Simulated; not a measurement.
**MgO$_{2}$: a changed input and its effect**

System: MgO$_{2}$ (Immm, 3 atoms in the cell).
Method of run A: DFT PBE, scalar-relativistic, plane waves, PAW, no spin polarisation.

The structure was made by a generator, so it may or may not be a known phase. Text and figures count atoms from 1; the logs count them from 0 in places.

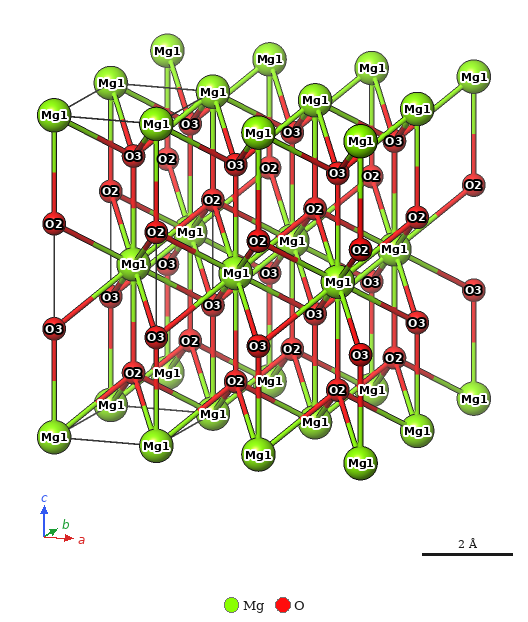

The input geometry (ball-and-stick view of the cell 2 times as large as that of the calculation, set on its symmetry axes, repeated 3 × 2 × 1, seen slightly off an axis; atoms are numbered from 1 in the order of the input). An atom can appear more than once, as a periodic image.

### Input, run A
```yaml
crystal:
  lattice:
    - [-1.22407073, 1.75970234, 3.69017096]
    - [1.22407073, -1.75970234, 3.69017096]
    - [1.22407073, 1.75970234, -3.69017096]
  atoms:
    - { symbol: Mg, position: [0.0, 0.0, 0.0] }
    - { symbol: O, position: [0.66334206, 0.66334206, 0.0] }
    - { symbol: O, position: [0.33665794, 0.33665794, 0.0] }
basis:
  ecutwfc: 420
kpoints:
  mp_grid: { grid: [8, 8, 8] }
hamiltonian:
  xc: pbe
scf:
  occupations: { method: gaussian, width: 0.1 }
  lower_state_search: "off"
output:
  forces: true
  stress: true
  eigenvalues: true
```

Launched with:
```bash
dft run input.yaml --threads 1 --pin off --max-ram 2560MiB --backend cpu --events-out ev --progress --plain --runs-dir out
```

Hardware: 1 thread of Arm Neoverse V2, 112 GiB of memory available, shared host.

### Output, shortened to warnings, some set-up lines, iterations and results (run A)
```
Basis set: ecut = 420 eV, 605 PW (Γ), FFT grids on a1+a3, a2+a3, a3, exchange–correlation on 48×36×60 points (8 copies of the dense FFT grid, shifted against one another)
Symmetry: 8 space group operations
k-points: 95 of 512
Initial density: superposition of atomic densities (neutral atoms: chi_scale 0, normalization atom), corrected by the library's trained network
[...]
SCF iter   1: F=—  HF=-3054.286294 eV  |F-HF|=—  |Δ(HF+E_count)|=         —  Δρ=5.00e-3  dr2=3.36e-3  ethr=1.77e-3  ⟨swp⟩=5.0  Hψ=7121  notcnv=0
SCF iter   2: F=—  HF=-3054.285136 eV  |F-HF|=—  |Δ(HF+E_count)|=   1.16e-3  Δρ=2.26e-3  dr2=8.69e-4  ethr=1.53e-5  ⟨swp⟩=2.2  Hψ=2701  notcnv=0
SCF iter   3: F=—  HF=-3054.285237 eV  |F-HF|=—  |Δ(HF+E_count)|=   1.01e-4  Δρ=4.81e-4  dr2=7.77e-5  ethr=3.95e-6  ⟨swp⟩=2.2  Hψ=2350  notcnv=0
SCF iter   4: F=—  HF=-3054.285219 eV  |F-HF|=—  |Δ(HF+E_count)|=   1.78e-5  Δρ=1.27e-4  dr2=4.73e-6  ethr=3.53e-7  ⟨swp⟩=2.8  Hψ=2563  notcnv=0
SCF iter   5: F=—  HF=-3054.285219 eV  |F-HF|=—  |Δ(HF+E_count)|=   2.62e-7  Δρ=3.33e-5  dr2=1.78e-7  ethr=2.15e-8  ⟨swp⟩=2.3  Hψ=2062  notcnv=0
SCF iter   6: F=-3054.285219 eV  HF=-3054.285219 eV  |F-HF|=1.80e-9  |Δ(HF+E_count)|=   1.34e-8  Δρ=4.05e-6  dr2=5.40e-9  ethr=4.55e-10  ⟨swp⟩=5.1  Hψ=5993  notcnv=0
SCF 1 converged in 6 iterations: F = -3054.285219 eV  dr2 = 5.40e-9
SCF converged after 6 iterations
Free energy (F): -3054.285219 eV
Harris-Foulkes:  -3054.285219 eV  (|F-HF|=1.80e-9)
Internal energy: -3054.262056 eV  (E = F + TS)
E sigma→0 (E₀):  -3054.273638 eV
Entropy (-TS):   -0.023163 eV (-7.721 meV/atom)
Fermi energy:    5.915081 eV
--- Per-component energies (eV) ---
  E_band       = -359.004870
  E_kinetic    = 415.644087
  E_local      = -1968.599746  (includes V_loc(G=0)·N_el)
  E_nonlocal   = 191.821202
  E_hartree    = 660.587377
  E_xc         = -173.732420
  E_vxc        = -221.860493  (∫ρ·V_xc dr)
  E_paw        = -606.139418  (= ΣΔE_a)
  E_vpaw       = -97.189267  (= ΣTr[D̂ρ^β])
  E_aug_tail   = 0.004449  (compensation charges beyond the density's cutoff)
  E_ewald      = -1573.847586
  E_smearing   = -0.023163  (= −TS)
  E_closure    = 0.000000  (closes the sum)
  Σ components = -3054.285219   (vs F -3054.285219, Δ=0.00e0)
--- Forces (eV/Å), atoms counted from 1 ---
  atom   1  Mg     0.00000000     0.00000000    -0.00000000
  atom   2  O      0.00000000    -0.00000000    -1.54894657
  atom   3  O     -0.00000000     0.00000000     1.54894657
  max |Σ_I F_I| component: 2.78e-17 eV/Å
--- Stress (GPa, compression-positive) ---
       19.391916       0.000000      -0.000000
        0.000000     -30.173280       0.000000
       -0.000000       0.000000     -22.519966
  P = ⅓ Tr σ = -11.1004 GPa (-111.004 kbar)
```

The input of run B differs as follows (lines with − go, lines with + come):
```diff
-    - { symbol: O, position: [0.66334206, 0.66334206, 0.0] }
-    - { symbol: O, position: [0.33665794, 0.33665794, 0.0] }
+    - { symbol: O, position: [0.66334206, 0.66334206, 0.0], spin: 1.0 }
+    - { symbol: O, position: [0.33665794, 0.33665794, 0.0], spin: 1.0 }
+  populations: true
+magnetization:
+  spin_polarized: true
```

How does run B compare with run A?

With the same functional and potentials, run B lies 84.9 meV per atom lower. The pressure goes from −11.10 to −7.06 GPa. The largest force goes from 1.549 to 1.661 eV/Å. With spin allowed, the absolute moment of the cell comes to 2.03 μB. Exchange favours parallel spins in the open shell, so the polarised state lies below the unpolarised one. The SCF takes 12 iterations against 6. On the same kind of shared host run B took about 3.6 times as long. The two runs start from different initial densities, which also moves the count.

### Output, shortened to warnings, some set-up lines, iterations and results (run B)
```
Basis set: ecut = 420 eV, 605 PW (Γ), FFT grids on a1+a3, a2+a3, a3, exchange–correlation on 48×36×60 points (8 copies of the dense FFT grid, shifted against one another)
Symmetry: 8 space group operations
k-points: 95 of 512
Initial density: superposition of atomic densities (chi_scale 0.1, normalization cell, long waves kept (reshape's long-wave potential 0.02 eV rms))
[...]
SCF iter   1: F=—  HF=-3055.039116 eV  |F-HF|=—  |Δ(HF+E_count)|=         —  Δρ=4.84e-2 (↑4.27e-2 ↓4.84e-2)  dr2=1.90e0  dr2_m=4.47e-2  M=1.703 μB ∫|m|=1.819 μB  β_m=0.30  …
SCF iter   2: F=—  HF=-3054.719054 eV  |F-HF|=—  |Δ(HF+E_count)|=   3.20e-1  Δρ=3.26e-2 (↑2.62e-2 ↓3.26e-2)  dr2=7.87e-1  dr2_m=3.12e-2  M=1.738 μB ∫|m|=1.853 μB  β_m=0.30  …
SCF iter   3: F=—  HF=-3054.526322 eV  |F-HF|=—  |Δ(HF+E_count)|=   1.93e-1  Δρ=1.37e-2 (↑1.37e-2 ↓1.25e-2)  dr2=8.06e-2  dr2_m=2.75e-2  M=1.793 μB ∫|m|=1.896 μB  β_m=1.00  …
SCF iter   4: F=—  HF=-3054.525612 eV  |F-HF|=—  |Δ(HF+E_count)|=   7.10e-4  Δρ=4.81e-3 (↑4.81e-3 ↓3.73e-3)  dr2=3.07e-3  dr2_m=3.21e-3  M=1.825 μB ∫|m|=1.940 μB  β_m=1.00  …
SCF iter   5: F=—  HF=-3054.527976 eV  |F-HF|=—  |Δ(HF+E_count)|=   2.36e-3  Δρ=2.03e-3 (↑2.03e-3 ↓1.87e-3)  dr2=6.96e-4  dr2_m=5.82e-4  M=1.842 μB ∫|m|=1.963 μB  β_m=1.00  …
SCF iter   6: F=—  HF=-3054.532286 eV  |F-HF|=—  |Δ(HF+E_count)|=   4.31e-3  Δρ=9.06e-4 (↑8.88e-4 ↓9.06e-4)  dr2=5.42e-5  dr2_m=1.95e-4  M=1.854 μB ∫|m|=1.977 μB  β_m=0.30  …
SCF iter   7: F=—  HF=-3054.535717 eV  |F-HF|=—  |Δ(HF+E_count)|=   3.43e-3  Δρ=1.09e-3 (↑1.09e-3 ↓9.19e-4)  dr2=2.78e-5  dr2_m=2.73e-4  M=1.860 μB ∫|m|=1.984 μB  β_m=0.65  …
SCF iter   8: F=—  HF=-3054.539707 eV  |F-HF|=—  |Δ(HF+E_count)|=   3.99e-3  Δρ=9.93e-4 (↑6.94e-4 ↓9.93e-4)  dr2=7.47e-5  dr2_m=1.94e-4  M=1.882 μB ∫|m|=2.011 μB  β_m=0.82  …
SCF iter   9: F=—  HF=-3054.539841 eV  |F-HF|=—  |Δ(HF+E_count)|=   1.34e-4  Δρ=9.21e-4 (↑9.21e-4 ↓3.00e-4)  dr2=1.34e-4  dr2_m=9.89e-5  M=1.889 μB ∫|m|=2.019 μB  β_m=0.91  …
SCF iter  10: F=—  HF=-3054.539865 eV  |F-HF|=—  |Δ(HF+E_count)|=   2.31e-5  Δρ=4.30e-4 (↑4.30e-4 ↓1.51e-4)  dr2=2.00e-5  dr2_m=2.24e-5  M=1.894 μB ∫|m|=2.025 μB  β_m=0.93  …
SCF iter  11: F=—  HF=-3054.539831 eV  |F-HF|=—  |Δ(HF+E_count)|=   3.36e-5  Δρ=8.11e-5 (↑8.11e-5 ↓4.17e-5)  dr2=7.88e-7  dr2_m=9.39e-7  M=1.897 μB ∫|m|=2.029 μB  β_m=0.86  …
SCF iter  12: F=-3054.539831 eV  HF=-3054.539831 eV  |F-HF|=4.77e-9  |Δ(HF+E_count)|=   3.00e-7  Δρ=5.47e-6 (↑5.25e-6 ↓5.47e-6)  dr2=1.06e-8  dr2_m=4.67e-9  M=1.898 μB …
SCF 1 converged in 12 iterations: F = -3054.539831 eV  dr2 = 1.06e-8
SCF converged after 12 iterations
Magnetization: 1.8976 μB (11.9488 up, 10.0512 down)
Absolute magnetization: 2.0299 μB (∫|ρ↑−ρ↓|, with the PAW one-centre terms)
Spin contamination: 0.0158 ħ² per cell (⟨S²⟩ above its minimum at these occupations)
Per-site moments (μB) at R_I (Å): [(-0.029502460196395842, 1.0098583522500002), (0.9603518980667206, 0.994554208491653), (0.9603518980667208, 0.994554208491653)]
Free energy (F): -3054.539831 eV
Harris-Foulkes:  -3054.539831 eV  (|F-HF|=4.77e-9)
Internal energy: -3054.533343 eV  (E = F + TS)
E sigma→0 (E₀):  -3054.536587 eV
Entropy (-TS):   -0.006488 eV (-2.163 meV/atom)
Fermi energy:    6.055304 eV
--- Per-component energies (eV) ---
  E_band       = -358.685405
  E_kinetic    = 416.621493
  E_local      = -1970.380522  (includes V_loc(G=0)·N_el)
  E_nonlocal   = 192.531880
  E_hartree    = 661.543729
  E_xc         = -174.065635
  E_vxc        = -222.303906  (∫ρ·V_xc dr)
  E_paw        = -606.941186  (= ΣΔE_a)
  E_vpaw       = -98.245605  (= ΣTr[D̂ρ^β])
  E_aug_tail   = 0.004485  (compensation charges beyond the density's cutoff)
  E_ewald      = -1573.847586
  E_smearing   = -0.006488  (= −TS)
  E_closure    = 0.000000  (closes the sum)
  Σ components = -3054.539831   (vs F -3054.539831, Δ=0.00e0)
--- Forces (eV/Å), atoms counted from 1 ---
  atom   1  Mg     0.00000000     0.00000000     0.00000000
  atom   2  O      0.00000000    -0.00000000    -1.66119037
  atom   3  O     -0.00000000     0.00000000     1.66119037
  max |Σ_I F_I| component: 2.22e-16 eV/Å
--- Stress (GPa, compression-positive) ---
       29.699850       0.000000      -0.000000
        0.000000     -28.966596       0.000000
       -0.000000       0.000000     -21.921271
  P = ⅓ Tr σ = -7.0627 GPa (-70.627 kbar)
--- Löwdin populations: 3 sites ---
  site symbol       q [e]    m [muB]
     0     Mg      8.4926    -0.0576
     1      O      6.6736     0.9942
     2      O      6.6736     0.9942
  spilling = 0.007280 (of n_electrons = 22.000000)
```

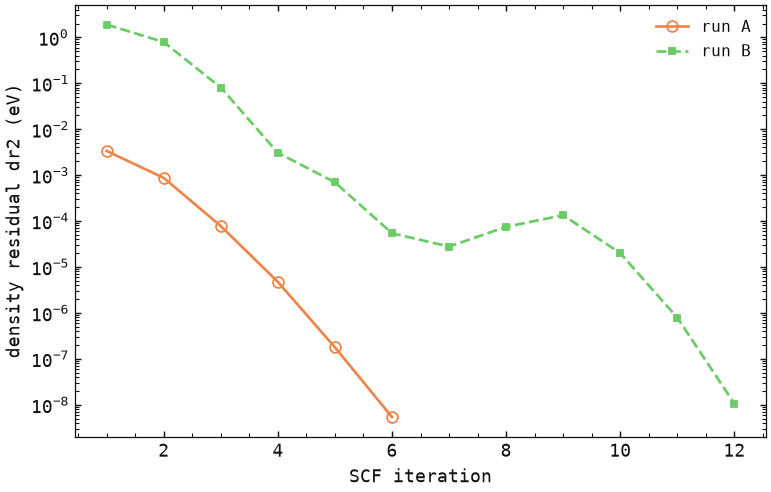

Convergence of the two runs: density residual dr2 against the SCF iteration. Run A takes 6 iterations in all, and run B takes 12.

### The two runs side by side

| quantity | run A | run B |
| --- | --- | --- |
| outcome | converged | converged |
| free energy per atom (eV) | −1018.0951 | −1018.1799 |
| energy per atom, smearing taken to zero (eV) | −1018.0912 | −1018.1789 |
| gap on the mesh (eV) | 0.00 | 0.00 |
| pressure (GPa) | −11.10 | −7.06 |
| largest force (eV/Å) | 1.549 | 1.661 |
| SCF iterations | 6 | 12 |
| irreducible k-points | 95 | 95 |
| plane waves at Γ | 605 | 605 |
| net moment of the cell (μB) | – | 1.90 |
| absolute moment of the cell (μB) | – | 2.03 |
| wall time (shared host) | 2.1 s | 7.6 s |
